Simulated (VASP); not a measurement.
**Geometry relaxation, with input and output: AlGaN2 (part 4 of 5)**

The same run, continued: AlGaN2 (P1, 16 atoms in the cell); Kohn-Sham DFT of a periodic cell, PBEsol, VASP PAW PBE potentials, recommended, no spin polarisation (VASP 6.6.1); cutoff 600 eV, 2×2×2 k-mesh, Gaussian smearing of 0.02 eV. 

Geometry of the input (Å; fractional positions):
```
3.1669  0.0000  5.0784
3.1669  0.0000  -5.0784
-3.1669  5.4852  0.0000
Ga 0.0830  0.5837  0.1667
Ga 0.5830  0.0837  0.1667
Ga 0.1663  0.1670  0.3333
Ga 0.1663  0.1670  0.8333
Al 0.0830  0.5837  0.6667
Al 0.5830  0.0837  0.6667
Al 0.6663  0.6670  0.3333
Al 0.6663  0.6670  0.8333
N  0.2737  0.3930  0.1667
N  0.2737  0.3930  0.6667
N  0.7737  0.8930  0.1667
N  0.7737  0.8930  0.6667
N  0.3570  0.9763  0.3333
N  0.8570  0.4763  0.3333
N  0.3570  0.9763  0.8333
N  0.8570  0.4763  0.8333
```

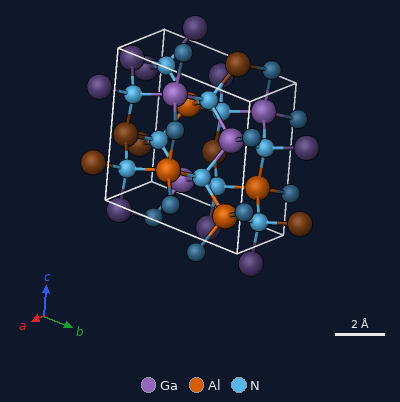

The geometry at step 3 of the log (ball-and-stick view of the reduced cell, seen slightly off an axis; neighbours outside the cell are drawn fainter).

### Parts of OUTCAR, continued
```
 k-point     6 :       0.5000    0.5000   -0.0000
  band No.  band energies     occupation
      1      -9.2777      2.00000
      2      -9.2674      2.00000
      3      -8.8461      2.00000
      4      -8.7777      2.00000
      5      -8.5696      2.00000
      6      -8.4721      2.00000
      7      -8.2409      2.00000
      8      -8.2077      2.00000
      9      -7.3849      2.00000
     10      -7.3732      2.00000
     11      -7.3470      2.00000
     12      -7.3337      2.00000
     13      -7.3030      2.00000
     14      -7.2967      2.00000
     15      -7.2646      2.00000
     16      -7.2387      2.00000
     17      -7.2264      2.00000
     18      -7.1987      2.00000
     19      -7.1808      2.00000
     20      -7.1726      2.00000
     21      -7.1511      2.00000
     22      -7.1369      2.00000
     23      -6.6275      2.00000
     24      -6.5099      2.00000
     25      -6.2965      2.00000
     26      -6.1205      2.00000
     27      -5.8855      2.00000
     28      -5.8071      2.00000
     29      -0.7651      2.00000
     30      -0.5618      2.00000
     31      -0.4680      2.00000
     32      -0.1215      2.00000
     33       0.7122      2.00000
     34       1.1352      2.00000
     35       1.7202      2.00000
     36       1.9206      2.00000
     37       2.0863      2.00000
     38       2.1205      2.00000
     39       3.1920      2.00000
     40       3.2097      2.00000
     41       3.5193      2.00000
     42       3.6157      2.00000
     43       3.9180      2.00000
     44       3.9581      2.00000
     45       4.0185      2.00000
     46       4.0568      2.00000
     47       4.6989      2.00000
     48       4.8429      2.00000
     49       5.0998      2.00000
     50       5.1135      2.00000
     51       5.1778      2.00000
     52       5.2206      2.00000
     53      10.2690      0.00000
     54      10.3776      0.00000
     55      10.5539      0.00000
     56      10.7932      0.00000
     57      10.9465      0.00000
     58      11.1238      0.00000
     59      11.3003      0.00000
     60      11.4843      0.00000
     61      12.0830      0.00000
     62      12.8674      0.00000
     63      13.9767      0.00000
     64      14.1010      0.00000

 k-point     7 :       0.0000    0.0000    0.5000
  band No.  band energies     occupation
      1      -9.4229      2.00000
      2      -9.2751      2.00000
      3      -8.8297      2.00000
      4      -8.6512      2.00000
      5      -8.5509      2.00000
      6      -8.4824      2.00000
      7      -8.3331      2.00000
      8      -8.1063      2.00000
      9      -7.3980      2.00000
     10      -7.3790      2.00000
     11      -7.3474      2.00000
     12      -7.3322      2.00000
     13      -7.3015      2.00000
     14      -7.2863      2.00000
     15      -7.2791      2.00000
     16      -7.2572      2.00000
     17      -7.2340      2.00000
     18      -7.2314      2.00000
     19      -7.2147      2.00000
     20      -7.1929      2.00000
     21      -7.1827      2.00000
     22      -7.1270      2.00000
     23      -6.5869      2.00000
     24      -6.3638      2.00000
     25      -6.2301      2.00000
     26      -6.0974      2.00000
     27      -6.0187      2.00000
     28      -5.7430      2.00000
     29      -0.3473      2.00000
     30      -0.2501      2.00000
     31      -0.1812      2.00000
     32       0.2713      2.00000
     33       0.3758      2.00000
     34       0.5949      2.00000
     35       1.6755      2.00000
     36       1.9925      2.00000
     37       2.3252      2.00000
     38       2.3808      2.00000
     39       2.4481      2.00000
     40       2.4846      2.00000
     41       2.8256      2.00000
     42       3.2427      2.00000
     43       3.7812      2.00000
     44       3.9465      2.00000
     45       4.2095      2.00000
     46       4.2967      2.00000
     47       4.3306      2.00000
     48       4.4713      2.00000
     49       4.9912      2.00000
     50       5.0567      2.00000
     51       5.1613      2.00000
     52       5.3607      2.00000
     53      10.6597      0.00000
     54      10.8247      0.00000
     55      11.6931      0.00000
     56      11.7087      0.00000
     57      11.7905      0.00000
     58      11.9967      0.00000
     59      12.2409      0.00000
     60      12.4948      0.00000
     61      13.2739      0.00000
     62      13.4628      0.00000
     63      13.7712      0.00000
     64      13.9909      0.00000

 k-point     8 :       0.5000    0.5000    0.5000
  band No.  band energies     occupation
      1      -9.0325      2.00000
      2      -9.0158      2.00000
      3      -8.8539      2.00000
      4      -8.7199      2.00000
      5      -8.6859      2.00000
      6      -8.6342      2.00000
      7      -8.2988      2.00000
      8      -8.2471      2.00000
      9      -7.3830      2.00000
     10      -7.3698      2.00000
     11      -7.3477      2.00000
     12      -7.3282      2.00000
     13      -7.3100      2.00000
     14      -7.2883      2.00000
     15      -7.2704      2.00000
     16      -7.2397      2.00000
     17      -7.2355      2.00000
     18      -7.2118      2.00000
     19      -7.1775      2.00000
     20      -7.1629      2.00000
     21      -7.0541      2.00000
     22      -7.0139      2.00000
     23      -6.8948      2.00000
     24      -6.8082      2.00000
     25      -6.5892      2.00000
     26      -6.5001      2.00000
     27      -5.7367      2.00000
     28      -5.7161      2.00000
     29       0.3413      2.00000
     30       0.5632      2.00000
     31       0.6130      2.00000
     32       0.8915      2.00000
     33       1.0071      2.00000
     34       1.3560      2.00000
     35       1.5003      2.00000
     36       1.6598      2.00000
     37       1.7703      2.00000
     38       1.8553      2.00000
     39       2.1325      2.00000
     40       2.4230      2.00000
     41       3.6269      2.00000
     42       3.6428      2.00000
     43       3.7030      2.00000
     44       3.7512      2.00000
     45       3.8163      2.00000
     46       3.9145      2.00000
     47       3.9536      2.00000
     48       4.0009      2.00000
     49       4.2861      2.00000
     50       4.4890      2.00000
     51       4.5110      2.00000
     52       4.7256      2.00000
     53      11.1446      0.00000
     54      11.1998      0.00000
     55      11.2695      0.00000
     56      11.4133      0.00000
     57      11.5056      0.00000
     58      11.7132      0.00000
     59      12.9522      0.00000
     60      13.0545      0.00000
     61      13.3853      0.00000
     62      13.4093      0.00000
     63      13.5705      0.00000
     64      13.7320      0.00000

------------------------ aborting loop because EDIFF is reached ----------------------------------------

  FORCE on cell =-STRESS in cart. coord.  units (eV):
  Direction    XX          YY          ZZ          XY          YZ          ZX
  --------------------------------------------------------------------------------------
  -------------------------------------------------------------------------------------
  Total        0.1019767      0.0974899      0.0292232     -0.0026055     -0.0139158     -0.0070071
  in kB        0.9372478      0.8960108      0.2685847     -0.0239464     -0.1278970     -0.0644005
  external PRESSURE =       0.7006144 kB  Pullay stress =       0.0000000 kB

 VOLUME and BASIS-vectors are now :
 -----------------------------------------------------------------------------
  energy-cutoff  :      600.00
  volume of cell :      174.32
      direct lattice vectors                 reciprocal lattice vectors
     3.144554217  0.000904039  5.084969685     0.159037940  0.091730971  0.098292355
     3.144224987 -0.002810059 -5.084762618     0.159044437  0.091803119 -0.098369682
    -3.146040294  5.452393699  0.001896341     0.000055599  0.183437789 -0.000066995

 POSITION                                       TOTAL-FORCE (eV/Angst)
 -----------------------------------------------------------------------------------
      1.56716      0.90311     -2.54606        -0.001256      0.003281     -0.016700
      1.57561      0.90996      2.55927         0.000383      0.006080     -0.005902
      0.00086      1.82507      0.00781         0.001835      0.002498      0.003991
     -1.57168      4.53359      0.00963         0.003417     -0.003971     -0.008903
     -0.00545      3.63553     -2.55168        -0.000538     -0.002325     -0.000389
      0.00247      3.64253      2.55434         0.000094     -0.001779      0.007122
      3.14411      1.82323     -0.00047         0.000443      0.000668      0.001255
      1.57035      4.53177      0.00003        -0.000958     -0.004831     -0.008412
      1.59952      0.91788     -0.59876        -0.000993     -0.001580      0.000275
      0.02681      3.65076     -0.65415        -0.001590     -0.006383     -0.005236
      4.68829      0.88582     -0.57063         0.002927      0.001656      0.009725
      3.11457      3.61619     -0.62586         0.001681     -0.003554      0.004505
      3.14602      1.85640     -3.13553         0.000327      0.006176      0.011101
      3.14148      1.85489      1.90025        -0.003258      0.004149     -0.001534
      1.57362      4.50906     -3.12447         0.000043      0.001167      0.010596
      1.56802      4.50634      1.91164        -0.002558     -0.001253     -0.001494
 -----------------------------------------------------------------------------------
    total drift:                               -0.000452     -0.000214     -0.000560

  FREE ENERGIE OF THE ION-ELECTRON SYSTEM (eV)
  ---------------------------------------------------
  free  energy   TOTEN  =      -114.8795177598 eV

  energy  without entropy=     -114.8795177598  energy(sigma->0) =     -114.87951776

 reached required accuracy - stopping structural energy minimisation
```

### CONTCAR
```
AlGaN2
   1.00000000000000
     3.1445542168948970    0.0009040385027784    5.0849696849193124
     3.1442249871601136   -0.0028100590454781   -5.0847626183084715
    -3.1460402939717977    5.4523936986645944    0.0018963406778076
  Ga              Al              N
     4     4     8
Direct
     0.0818226781155056    0.5826111792228882    0.1659220242533018
     0.5856090966510608    0.0823746357874721    0.1668366539906663
     0.1683193767013741    0.1669155464232113    0.3347857185295353
     0.1668600849392783    0.1652836979350729    0.8315445408025082
     0.0818147001261871    0.5838948905415704    0.6670651029431826
     0.5855971320510527    0.0835188478151807    0.6680070083229106
     0.6672323122761942    0.6674771861348104    0.3346236662710993
     0.6654512666666050    0.6657830824891925    0.8313845112488221
     0.2797274078609284    0.3975582873341708    0.1685021906579435
     0.2748542809334361    0.4037644150331062    0.6697327567910931
     0.7707844934112580    0.8830991408378273    0.1627909902254056
     0.7655348671906804    0.8888979848207301    0.6635608748101974
     0.3624274006421500    0.9792206143284162    0.3409181036176763
     0.8565448258914732    0.4829922362363568    0.3403036331567353
     0.3567743207102211    0.9715748775538322    0.8274291574303976
     0.8506457758326067    0.4750333575061500    0.8265930669485253

  0.00000000E+00  0.00000000E+00  0.00000000E+00
  0.00000000E+00  0.00000000E+00  0.00000000E+00
  0.00000000E+00  0.00000000E+00  0.00000000E+00
  0.00000000E+00  0.00000000E+00  0.00000000E+00
  0.00000000E+00  0.00000000E+00  0.00000000E+00
  0.00000000E+00  0.00000000E+00  0.00000000E+00
  0.00000000E+00  0.00000000E+00  0.00000000E+00
  0.00000000E+00  0.00000000E+00  0.00000000E+00
  0.00000000E+00  0.00000000E+00  0.00000000E+00
  0.00000000E+00  0.00000000E+00  0.00000000E+00
  0.00000000E+00  0.00000000E+00  0.00000000E+00
  0.00000000E+00  0.00000000E+00  0.00000000E+00
  0.00000000E+00  0.00000000E+00  0.00000000E+00
  0.00000000E+00  0.00000000E+00  0.00000000E+00
  0.00000000E+00  0.00000000E+00  0.00000000E+00
  0.00000000E+00  0.00000000E+00  0.00000000E+00
```

### Trajectory as extended XYZ (Å, eV, eV/Å), 10 frames, from step=0 to step=9
```
16
Lattice="3.1669 0.0000 5.0784 3.1669 0.0000 -5.0784 -3.1669 5.4852 0.0000" Properties=species:S:1:pos:R:3:forces:R:3 step=0 energy=-114.68431
Ga    1.5834    0.9142   -2.5428   -0.0383  -0.0574   0.0953
Ga    1.5834    0.9142    2.5356    0.0369  -0.0203   0.1267
Ga    0.0000    1.8284   -0.0036   -0.0275  -0.0371   0.0793
Ga   -1.5834    4.5710   -0.0036   -0.0220   0.0105   0.0935
Al    0.0000    3.6568   -2.5428   -0.0437   0.0211   0.0126
Al    0.0000    3.6568    2.5356    0.0417   0.0709   0.0421
Al    3.1669    1.8284   -0.0036    0.0403   0.0144   0.0540
Al    1.5834    4.5710   -0.0036    0.0353   0.0364   0.0654
N     1.5834    0.9142   -0.6058    0.7186   0.3881   0.2138
N     0.0000    3.6568   -0.6058    0.7345   0.4063  -0.6667
N     4.7503    0.9142   -0.6058   -0.7262  -0.4419   0.5264
N     3.1669    3.6568   -0.6058   -0.7437  -0.4587  -0.3568
N     3.1669    1.8284   -3.1450   -0.0068   0.8598   0.2168
N     3.1669    1.8284    1.9334    0.0037   0.8589  -0.6845
N     1.5834    4.5710   -3.1450   -0.0063  -0.8231   0.5472
N     1.5834    4.5710    1.9334    0.0036  -0.8277  -0.3651
16
Lattice="3.1404 -0.0001 5.0598 3.1401 -0.0008 -5.0597 -3.1411 5.4409 0.0003" Properties=species:S:1:pos:R:3:forces:R:3 step=1 energy=-114.85799
Ga    1.5681    0.9036   -2.5288   -0.0362  -0.0273  -0.1175
Ga    1.5718    0.9057    2.5325    0.0245  -0.0031   0.0542
Ga   -0.0016    1.8117    0.0003   -0.0315   0.2129   0.0404
Ga   -1.5719    4.5344    0.0011   -0.0208  -0.2715   0.0526
Al   -0.0027    3.6278   -2.5326   -0.0265   0.0194   0.0262
Al    0.0015    3.6305    2.5285    0.0159   0.0652   0.2155
Al    3.1420    1.8137   -0.0008    0.0470   0.2651   0.0344
Al    1.5712    4.5352   -0.0001    0.0352  -0.2560   0.0218
N     1.6044    0.9250   -0.5932   -0.1430  -0.1294   0.0086
N     0.0346    3.6463   -0.6354   -0.1442  -0.0437  -0.1476
N     4.6755    0.8849   -0.5781    0.1302   0.0385   0.0740
N     3.1042    3.6045   -0.6204    0.1327   0.1177  -0.0991
N     3.1396    1.8539   -3.1228    0.0213  -0.1108  -0.0421
N     3.1402    1.8542    1.8936   -0.0131  -0.1250   0.0249
N     1.5691    4.4939   -3.1068    0.0252   0.1388  -0.1087
N     1.5697    4.4940    1.9091   -0.0167   0.1092  -0.0375
16
Lattice="3.1444 -0.0001 5.0626 3.1441 -0.0007 -5.0625 -3.1449 5.4475 0.0002" Properties=species:S:1:pos:R:3:forces:R:3 step=2 energy=-114.86370
Ga    1.5704    0.9052   -2.5309   -0.0375  -0.0353  -0.0864
Ga    1.5736    0.9070    2.5329    0.0276  -0.0063   0.0651
Ga   -0.0013    1.8142   -0.0003   -0.0323   0.1752   0.0458
Ga   -1.5736    4.5399    0.0004   -0.0236  -0.2313   0.0584
Al   -0.0023    3.6321   -2.5342   -0.0255   0.0176   0.0235
Al    0.0013    3.6344    2.5296    0.0167   0.0581   0.1849
Al    3.1457    1.8159   -0.0012    0.0408   0.2217   0.0362
Al    1.5730    4.5406   -0.0006    0.0316  -0.2099   0.0247
N     1.6012    0.9234   -0.5951   -0.0033  -0.0460   0.0434
N     0.0294    3.6479   -0.6309   -0.0080   0.0265  -0.2288
N     4.6868    0.8893   -0.5822   -0.0017  -0.0365   0.1454
N     3.1136    3.6123   -0.6182    0.0033   0.0321  -0.1366
N     3.1437    1.8501   -3.1261    0.0172   0.0479   0.0011
N     3.1442    1.8504    1.8996   -0.0111   0.0271  -0.0845
N     1.5712    4.5054   -3.1125    0.0198  -0.0110  -0.0064
N     1.5718    4.5055    1.9128   -0.0138  -0.0300  -0.0856
16
Lattice="3.1511 0.0004 5.0847 3.1506 -0.0014 -5.0844 -3.1518 5.4619 0.0008" Properties=species:S:1:pos:R:3:forces:R:3 step=3 energy=-114.87521
Ga    1.5717    0.9053   -2.5455    0.0069   0.0129   0.0112
Ga    1.5783    0.9092    2.5476   -0.0094   0.0134   0.0674
Ga   -0.0030    1.8270    0.0024    0.0400   0.0129   0.0237
Ga   -1.5783    4.5410    0.0040    0.0452   0.0277   0.0380
Al   -0.0039    3.6422   -2.5436   -0.0015  -0.0052  -0.0516
Al    0.0021    3.6472    2.5499    0.0014  -0.0102   0.0061
Al    3.1543    1.8310    0.0010   -0.0393  -0.0486  -0.0234
Al    1.5777    4.5426    0.0013   -0.0446  -0.0062  -0.0014
N     1.6068    0.9248   -0.5947   -0.0655  -0.0735  -0.0215
N     0.0314    3.6600   -0.6463   -0.0708  -0.0275  -0.0457
N     4.6940    0.8881   -0.5759    0.0684   0.0055   0.0252
N     3.1175    3.6215   -0.6280    0.0704   0.0519   0.0033
N     3.1509    1.8596   -3.1386    0.0133   0.0013   0.0124
N     3.1503    1.8595    1.9018   -0.0138  -0.0050   0.0223
N     1.5752    4.5134   -3.1238    0.0151   0.0417  -0.0409
N     1.5743    4.5132    1.9164   -0.0158   0.0089  -0.0252
16
Lattice="3.1499 0.0003 5.0805 3.1494 -0.0013 -5.0802 -3.1505 5.4592 0.0007" Properties=species:S:1:pos:R:3:forces:R:3 step=4 energy=-114.87590
Ga    1.5715    0.9053   -2.5427   -0.0014   0.0038  -0.0063
Ga    1.5774    0.9088    2.5448   -0.0025   0.0095   0.0674
Ga   -0.0027    1.8246    0.0019    0.0267   0.0432   0.0277
Ga   -1.5774    4.5408    0.0033    0.0323  -0.0203   0.0418
Al   -0.0036    3.6403   -2.5418   -0.0059  -0.0008  -0.0372
Al    0.0020    3.6448    2.5460    0.0042   0.0026   0.0402
Al    3.1526    1.8281    0.0006   -0.0246   0.0017  -0.0125
Al    1.5768    4.5422    0.0010   -0.0303  -0.0438   0.0035
N     1.6058    0.9246   -0.5948   -0.0538  -0.0689  -0.0095
N     0.0310    3.6577   -0.6434   -0.0590  -0.0173  -0.0807
N     4.6926    0.8883   -0.5771    0.0553  -0.0027   0.0476
N     3.1168    3.6198   -0.6261    0.0578   0.0482  -0.0235
N     3.1495    1.8578   -3.1362    0.0141   0.0101   0.0104
N     3.1492    1.8578    1.9014   -0.0134   0.0011   0.0022
N     1.5744    4.5119   -3.1217    0.0159   0.0319  -0.0344
N     1.5738    4.5118    1.9157   -0.0154   0.0017  -0.0367
16
Lattice="3.1462 0.0007 5.0825 3.1454 -0.0021 -5.0820 -3.1470 5.4534 0.0013" Properties=species:S:1:pos:R:3:forces:R:3 step=5 energy=-114.87826
Ga    1.5691    0.9038   -2.5443   -0.0058  -0.0006   0.0125
Ga    1.5756    0.9084    2.5494    0.0035   0.0096   0.0624
Ga   -0.0018    1.8256    0.0037    0.0242  -0.0171   0.0258
Ga   -1.5745    4.5336    0.0061    0.0206   0.0276   0.0269
Al   -0.0043    3.6361   -2.5438   -0.0049   0.0046  -0.0513
Al    0.0021    3.6416    2.5504    0.0036   0.0084   0.0012
Al    3.1479    1.8273    0.0006   -0.0223  -0.0479  -0.0109
Al    1.5735    4.5339    0.0019   -0.0205   0.0095  -0.0099
N     1.6016    0.9202   -0.5949   -0.0095  -0.0116  -0.0284
N     0.0284    3.6532   -0.6485   -0.0103  -0.0097  -0.0296
N     4.6890    0.8864   -0.5738    0.0118   0.0019   0.0140
N     3.1150    3.6177   -0.6279    0.0112   0.0008   0.0188
N     3.1462    1.8563   -3.1365    0.0081   0.0096   0.0128
N     3.1446    1.8563    1.9017   -0.0092  -0.0026  -0.0132
N     1.5730    4.5075   -3.1236    0.0106   0.0160  -0.0038
N     1.5709    4.5065    1.9146   -0.0110   0.0014  -0.0275
```

The PBEsol cell relaxation behind this (16 atoms in its input) took 1.7 min on 8 MPI ranks of Intel Xeon Platinum 8559C (Emerald Rapids). Command: `mpirun -np 8 vasp_std > vasp.out`. The host was shared with other jobs.
